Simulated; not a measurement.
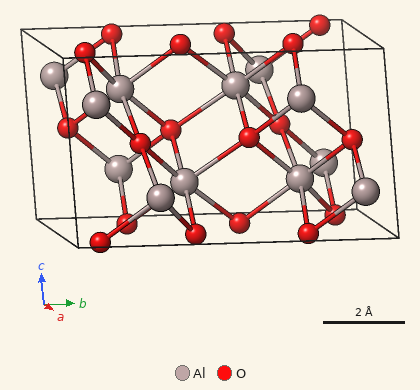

Phonons of crystalline Al2O3 (a generated structure), space group C2/c (No. 15), at the zone centre. A ball-and-stick model of the conventional cell (2 times the calculation's cell), seen slightly off an axis. Lengths and directions refer to the drawn axes.

Computed with DFT PBE, scalar-relativistic, plane waves, PAW.

Input
```yaml
crystal:
  lattice:
    - [2.5331409615, -4.0716579099, -2.81656e-05]
    - [2.5331409615, 4.0716579099, -2.81656e-05]
    - [-1.8529636422, 0.0, 4.5004916165]
  atoms:
    - { symbol: Al, position: [0.0917138347, 0.9082861653, 0.25] }
    - { symbol: Al, position: [0.9082861653, 0.0917138347, 0.75] }
    - { symbol: Al, position: [0.2685563906, 0.7314436094, 0.75] }
    - { symbol: Al, position: [0.7314436094, 0.2685563906, 0.25] }
    - { symbol: O, position: [0.3031353943, 0.1127073982, 0.007264488] }
    - { symbol: O, position: [0.6968646057, 0.8872926018, 0.992735512] }
    - { symbol: O, position: [0.8872926018, 0.6968646057, 0.492735512] }
    - { symbol: O, position: [0.0, 0.5, 0.0] }
    - { symbol: O, position: [0.1127073982, 0.3031353943, 0.507264488] }
    - { symbol: O, position: [0.5, 0.0, 0.5] }
basis:
  ecutwfc: 420
kpoints:
  mp_grid: { grid: [6, 6, 6] }
hamiltonian:
  xc: pbe
scf:
  occupations: { method: fixed }
output:
  eigenvalues: true
phonons:
  method: dfpt
  dielectric: true
  rigid_motions: translations
  eigenvectors: true
  qmesh: [2, 2, 2]
  temperatures: { t_max: 1000, t_step: 100 }
  qpath:
    path:
      - [[0.0, 0.0, 0.0], [-0.5, 0.5, 0.0], [-0.5, 0.5, 0.5], [0.0, 0.0, 0.5], [0.0, 0.0, 0.0]]
      - [[-0.5, 0.0, 0.5], [0.0, 0.0, 0.0], [-0.5, 0.0, 0.0]]
    npoints: 8
```

Command:
```bash
dft run input.yaml --threads 4 --pin off --max-ram 8192MiB --backend cpu --events-out ev --progress --plain --runs-dir out
```

Frequencies are those without the non-analytic (LO–TO) term.

> List the optical modes.

The calculation's cell holds 10 atoms, so there are 27 optical modes, in 27 levels. The optical modes span 8B_u + 7B_g + 7A_u + 5A_g. No level is unstable.

| level | symmetry | frequency (cm⁻¹) | activity |
| --- | --- | --- | --- |
| 1 | B_u | 123 | infrared-active |
| 2 | B_g | 140 | Raman-active |
| 3 | B_u | 299 | infrared-active |
| 4 | A_u | 300 | infrared-active |
| 5 | B_u | 324 | infrared-active |
| 6 | A_g | 352 | Raman-active |
| 7 | A_u | 386 | infrared-active |
| 8 | A_g | 410 | Raman-active |
| 9 | B_g | 416 | Raman-active |
| 10 | B_g | 426 | Raman-active |
| 11 | A_u | 430 | infrared-active |
| 12 | B_u | 447 | infrared-active |
| 13 | A_u | 491 | infrared-active |
| 14 | B_g | 499 | Raman-active |
| 15 | B_u | 513 | infrared-active |
| 16 | A_g | 524 | Raman-active |
| 17 | B_u | 540 | infrared-active |
| 18 | B_g | 546 | Raman-active |
| 19 | A_u | 553 | infrared-active |
| 20 | A_g | 563 | Raman-active |
| 21 | B_u | 597 | infrared-active |
| 22 | A_u | 650 | infrared-active |
| 23 | B_u | 655 | infrared-active |
| 24 | B_g | 684 | Raman-active |
| 25 | B_g | 709 | Raman-active |
| 26 | A_g | 717 | Raman-active |
| 27 | A_u | 719 | infrared-active |

The displacement patterns, 6 of the levels:

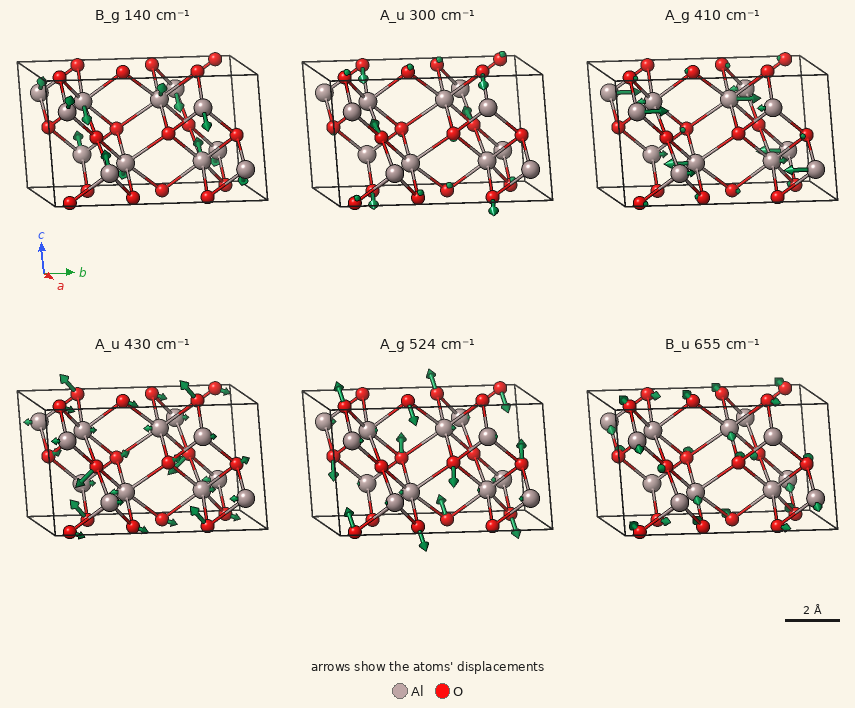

Time and hardware: the PBE phonon run behind this took 14 min on 4 threads of Arm Neoverse V2, with a peak memory of 1.6 GiB. The host was shared with other jobs. The program was a development build.
